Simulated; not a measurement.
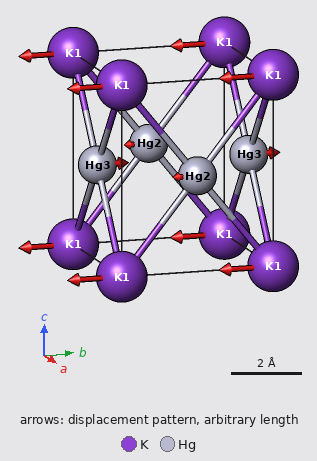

One vibrational mode of crystalline KHg$_{2}$ (a generated structure) at the zone centre. The red arrows are the displacements of the atoms (eigenvector over the root of the mass), of arbitrary overall length and sign. A ball-and-stick model of the cell of the calculation, seen slightly off an axis.

Computed with DFT PBE, scalar-relativistic, plane waves, PAW.

The input:
```yaml
crystal:
  lattice:
    - [4.589503036, 0.0, 0.0]
    - [0.0, 4.589503036, 0.0]
    - [0.0, 0.0, 5.6609664058]
  atoms:
    - { symbol: K, position: [0.0, 0.0, 0.0] }
    - { symbol: Hg, position: [0.0, 0.5, 0.5] }
    - { symbol: Hg, position: [0.5, 0.0, 0.5] }
basis:
  ecutwfc: 420
kpoints:
  mp_grid: { grid: [10, 10, 8] }
hamiltonian:
  xc: pbe
scf:
  occupations: { method: fermi_dirac, width: 0.15 }
output:
  eigenvalues: true
phonons:
  method: dfpt
  eigenvectors: true
  qmesh: [2, 2, 1]
  temperatures: { t_max: 1000, t_step: 100 }
  qpath:
    path:
      - [[0.0, 0.0, 0.0], [0.0, 0.5, 0.0], [0.5, 0.5, 0.0], [0.0, 0.0, 0.0], [0.0, 0.0, 0.5], [0.0, 0.5, 0.5], [0.5, 0.5, 0.5], [0.0, 0.0, 0.5]]
      - [[0.0, 0.5, 0.0], [0.0, 0.5, 0.5]]
      - [[0.5, 0.5, 0.0], [0.5, 0.5, 0.5]]
    npoints: 8
```

Run as
```bash
dft run input.yaml --threads 1 --pin off --max-ram 3072MiB --backend cpu --events-out ev --progress --plain --runs-dir out
```

The frequencies depend somewhat on the k-mesh and the smearing.

Describe the mode and give its frequency.

This is the E_u mode (doubly degenerate; one member of the set is drawn) at 1.16 THz, optical level 2 of 4, counted from below, infrared-active by symmetry. All motion is along b; the kinetic energy is shared as Hg 62 %, K 38 %. In this calculation the crystal has no gap, so free carriers would screen its infrared response.

Timing: the PBE phonon run behind this needed 14 min on one thread of Arm Neoverse V2, with a peak memory of 1.7 GiB. The host was shared, so the time is rough. The program was a development build.
